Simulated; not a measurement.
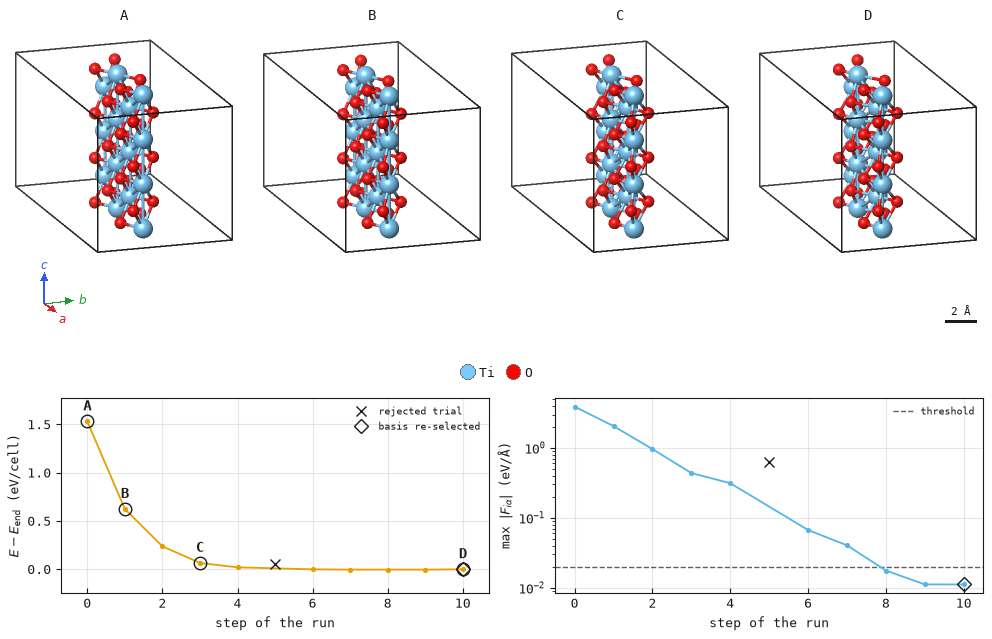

Frames of a relaxation of a wire of composition TiO$_{2}$, marked on the history of the run. The picture is a ball-and-stick view of the 3 repeat of the cell, with the vacuum cut short, seen slightly off an axis.

Case: zigzag ribbon, 4 formula units a period, edge spins opposed.

Level of theory: DFT PBE, scalar-relativistic, plane waves, PAW.

Input
```yaml
crystal:
  lattice:
    - [18.5, 0.0, 0.0]
    - [0.0, 11.2, 0.0]
    - [0.0, 0.0, 2.9895007801]
  atoms:
    - { symbol: Ti, position: [0.2900824092, 0.5, 0.5], spin: 1.0 }
    - { symbol: Ti, position: [0.4300274697, 0.5, 1.0] }
    - { symbol: Ti, position: [0.5699725303, 0.5, 0.5] }
    - { symbol: Ti, position: [0.7099175908, 0.5, 1.0], spin: -1.0 }
    - { symbol: O, position: [0.2434340557, 0.5861352263, 0.0], spin: 1.0 }
    - { symbol: O, position: [0.3833791162, 0.5861352263, 0.5] }
    - { symbol: O, position: [0.5233241768, 0.5861352263, 0.0] }
    - { symbol: O, position: [0.6632692373, 0.5861352263, 0.5] }
    - { symbol: O, position: [0.3367307627, 0.4138647737, 0.0] }
    - { symbol: O, position: [0.4766758232, 0.4138647737, 0.5] }
    - { symbol: O, position: [0.6166208838, 0.4138647737, 0.0] }
    - { symbol: O, position: [0.7565659443, 0.4138647737, 0.5], spin: -1.0 }
basis:
  ecutwfc: 420
kpoints:
  mp_grid: { grid: [1, 1, 18] }
hamiltonian:
  xc: pbe
scf:
  occupations: { method: gaussian, width: 0.05 }
output:
  forces: true
  stress: true
  eigenvalues: true
  populations: true
  write_density: true
  write_potential: true
  elf: true
  volumetric_format: npy
magnetization:
  spin_polarized: true
relax:
  adjacent_minimum: "off"
  f_tol: 0.02
  max_steps: 45
  cell: { fix: [a, b, alpha, beta, gamma], stress_tol: 0.03 }
```

Run as
```bash
dft run input.yaml --threads 4 --pin off --max-ram 9216MiB --backend cpu --events-out ev --progress --plain --runs-dir out
```

### Describe the path.

Over 8 accepted moves (10 points after the start) the energy falls by 1.531 eV per cell of the calculation. Largest force component: 3.9 eV/Å at the start, 0.011 eV/Å at the end. The line search rejected the trial step at point 5 of the run, counted from 0. At 1 point the geometry stayed and the basis and grid were re-selected for the new cell (energy shift of 3.5 meV per cell of the calculation at most each time). The largest moves relative to the structure's centre, 0.30 Å, are those of Ti1 and Ti4. By element the largest moves are Ti 0.30 Å, O 0.08 Å. Along the periodic axis the drawn cell goes c 8.969 → 8.910 Å (−0.7 %). Near-neighbour distances that change, for instance: Ti2–O7 1.977 → 2.167 Å, Ti1–O6 1.977 → 1.826 Å, Ti1–O5 1.977 → 1.840 Å, Ti1–O9 1.977 → 2.111 Å. Bond angles that change, for instance: Ti1–O5–Ti1 98.2° → 107.6°, Ti4–O8–Ti4 98.2° → 89.4°, Ti2–O6–Ti2 98.2° → 90.7°. The program noted that the starting moments weren't kept. Energy changes below include the shifts from bases selected anew. From step 0 to 1: Ti and O atoms move most (0.12 Å), energy −0.907 eV per cell of the calculation. From step 1 to 3: Ti atoms move most (0.21 Å), energy −0.559 eV per cell of the calculation. From step 3 to 10: Ti atoms move most (0.11 Å), energy −65.7 meV per cell of the calculation.

```csv
step,"E − E(0), meV/atom","largest force component, eV/Å",note
0,0.00,3.8868,
1,-75.59,2.0490,
2,-107.78,0.9613,
3,-122.13,0.4368,
4,-125.91,0.3128,
5,-123.38,0.6283,rejected
6,-127.65,0.0670,
7,-127.89,0.0405,
8,-127.84,0.0176,
9,-127.90,0.0112,
10,-127.61,0.0112,"same geometry, new basis"
```

Timing: the PBE cell relaxation behind this (12 atoms in its input) took 1.9 min of wall time on 4 threads of AMD EPYC 9R45 (Zen 5), with a peak memory of 1.6 GiB. The host was shared, and the program was a development build.
